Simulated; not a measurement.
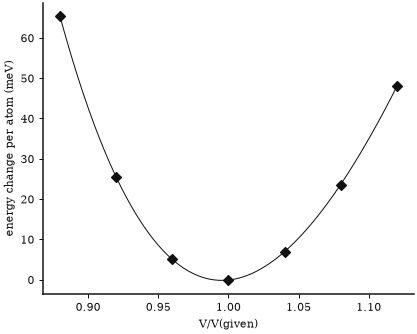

The figure shows the energy change per atom against V/V(given) for Si, space group P6_3/mmc (No. 194).

Starting cell:
```cif
data_structure
_symmetry_space_group_name_H-M 'P 1'
_symmetry_Int_Tables_number 1
_cell_length_a 2.7098
_cell_length_b 2.7098
_cell_length_c 4.5669
_cell_angle_alpha 90.000
_cell_angle_beta 90.000
_cell_angle_gamma 120.000
_cell_volume 29.04
loop_
_atom_site_label
_atom_site_type_symbol
_atom_site_fract_x
_atom_site_fract_y
_atom_site_fract_z
_atom_site_occupancy
Si1 Si 0.33333 0.66667 0.25000 1
Si2 Si 0.66667 0.33333 0.75000 1
```

Method: plane-wave DFT, scalar-relativistic PAW made under PBE with cores redone for the functional, no dispersion; the given relaxed cell is scaled uniformly, energy at zero smearing counts from the unscaled cell, pressure at the given Fermi-Dirac smearing is positive in compression. Level: revPBE, no spin polarisation.

- wave cutoff: 420 eV
- smearing width: 0.1 eV
- k mesh: 15×15×8

V(given) is 14.52 Å³/atom.

How stiff is the solid, and where is its volume at rest?

A third-order Birch–Murnaghan fit gives V0 = 14.45 Å³/atom, B0 = 85.3 GPa and B′ = 4.8.

Run times: 7 timed runs behind this (revPBE equation of state; inputs of 2 atoms) took 0.77 to 1.8 s of wall time each (median 1.1 s), on 2 threads of Arm Neoverse V2. Launch command: `dft run input.yaml --threads 2 --pin off --max-ram 5120MiB --backend cpu --events-out ev --progress --plain --runs-dir out`. The hosts were shared, and the program was a development build.
